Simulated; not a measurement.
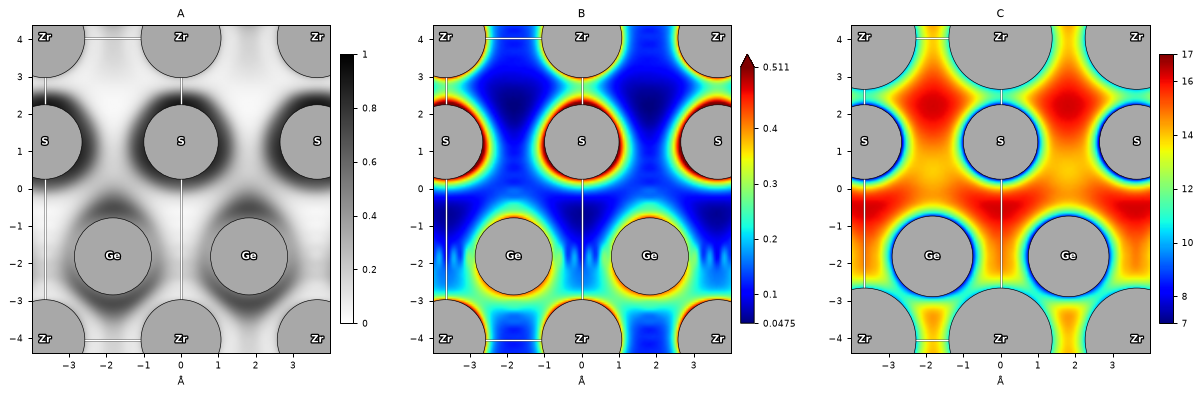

ZrGeS: 3 fields on the (010) plane of the conventional cell, with unlabelled colour scales. Grey discs cover the atomic cores.

Space group Pm; started from the PbFCl prototype; changed on purpose from its base cell (atom 5 (S) moved 0.05 A along x); not relaxed (largest force 0.3 eV/Å).

All numbers below come from DFT PBE, scalar-relativistic, plane waves, PAW.

**Which field does each panel show? The fields are: electron localisation function, electrostatic potential energy of an electron and valence pseudo-density.**

Panel A: electron localisation function. Panel B: valence pseudo-density. Panel C: electrostatic potential energy of an electron (low next to the atoms, rising into the space between them). From the grid: Zr–Ge (2.88 Å): ρ at the midpoint is about 0.27 e/Å³; the ELF peaks at about 0.60 in the valence shell of Ge, 1.2 Å from its nucleus, and is about 0.40 at the midpoint.

The PBE single point behind this (6 atoms in its input) took 13 s on 4 threads of Arm Neoverse V1, with a peak memory of 0.6 GiB. Command: `dft run input.yaml --threads 4 --pin off --max-ram 7168MiB --backend cpu --events-out ev --progress --plain --runs-dir out`. The host was shared, and the program was a development build.
